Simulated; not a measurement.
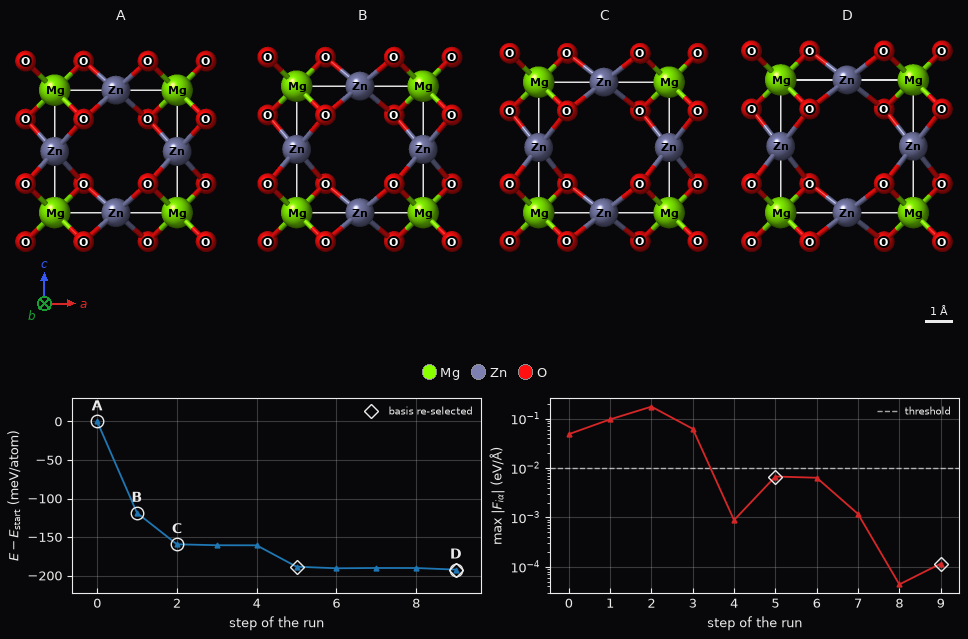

Frames of a relaxation of a crystal of MgZn3O4 (built on the VCu3S4-215 type type), marked on the history of the run. The picture is a ball-and-stick view of the cell of the calculation, seen along the b axis.

All numbers below come from DFT, PBEsol, plane waves, PAW.

Input file:
```yaml
crystal:
  lattice:
    - [4.55985987, 0.0, 0.0]
    - [0.0, 4.55985987, 0.0]
    - [0.0, 0.0, 4.55985987]
  atoms:
    - { symbol: Mg, position: [0.0, 0.0, 0.0] }
    - { symbol: Zn, position: [0.0, 0.5, 0.0] }
    - { symbol: Zn, position: [0.0, 0.0, 0.5] }
    - { symbol: Zn, position: [0.5, 0.0, 0.0] }
    - { symbol: O, position: [0.7629189, 0.2370811, 0.7629189] }
    - { symbol: O, position: [0.2370811, 0.7629189, 0.7629189] }
    - { symbol: O, position: [0.7629189, 0.7629189, 0.2370811] }
    - { symbol: O, position: [0.2370811, 0.2370811, 0.2370811] }
kpoints:
  mp_grid: { grid: [6, 6, 6] }
hamiltonian:
  xc: pbesol
scf:
  occupations: { method: fermi_dirac, width: 0.03 }
relax:
  f_tol: 0.01
  cell: {}
  max_steps: 120
```

Command:
```bash
dft run input.yaml --threads 4 --pin off --max-ram 4608MiB --backend cpu --events-out ev --progress --plain --runs-dir out
```

What happens along the run?

The largest moves relative to the cell, 0.15 Å, are those of O5, O6, O7 and O8. O7 goes along [1 1 −1]. Mg and Zn stay in place. The volume changes by +27.1 %, with a = b = c 4.560 → 4.939 Å (+8.3 %). Among the contacts that change: Mg1–Zn2 2.280 → 2.470 Å, Zn2–O5 1.943 → 2.066 Å. Among the angles between lasting bonds that change: O5–Zn2–O8 103.8° → 95.6°, O5–Zn2–O6 112.4° → 116.8°, Mg1–O5–Zn2 73.4° → 77.4°. The space group stays P-43m (No. 215). Over 7 accepted moves (9 points after the start) the energy falls by 192 meV per atom. The largest force component goes from 0.048 to 0.00012 eV/Å. The pressure goes from 23.19 to 0.02 GPa. At 2 points the geometry stayed and the basis and grid were re-selected for the new cell (energy shift of 27.8 meV per atom at most each time). Cost: 22 s on 4 threads of Arm Neoverse V2 (shared host), peak memory 0.45 GiB. Energy changes below include the shifts from bases selected anew. From step 0 to 1: O atoms move most (0.07 Å), volume +10.2 %, energy −119 meV per atom. From step 1 to 2: O atoms move most (0.07 Å), volume +9.8 %, energy −40.7 meV per atom. From step 2 to 9: volume +5.1 %, energy −32.9 meV per atom.

```csv
step,"E − E(0), meV/atom","largest force component, eV/Å","pressure, GPa","volume, Å³/atom",note
0,0.00,0.0484,23.19,11.851,
1,-118.67,0.0966,11.40,13.058,
2,-159.34,0.1750,2.30,14.336,
3,-160.59,0.0623,0.54,14.513,
4,-160.66,0.0009,0.02,14.542,
5,-188.42,0.0067,2.43,14.542,"same geometry, new basis"
6,-190.47,0.0064,0.56,14.943,
7,-190.09,0.0012,-0.05,15.076,
8,-190.14,0.0000,0.00,15.065,
9,-192.22,0.0001,0.02,15.065,"same geometry, new basis"
```
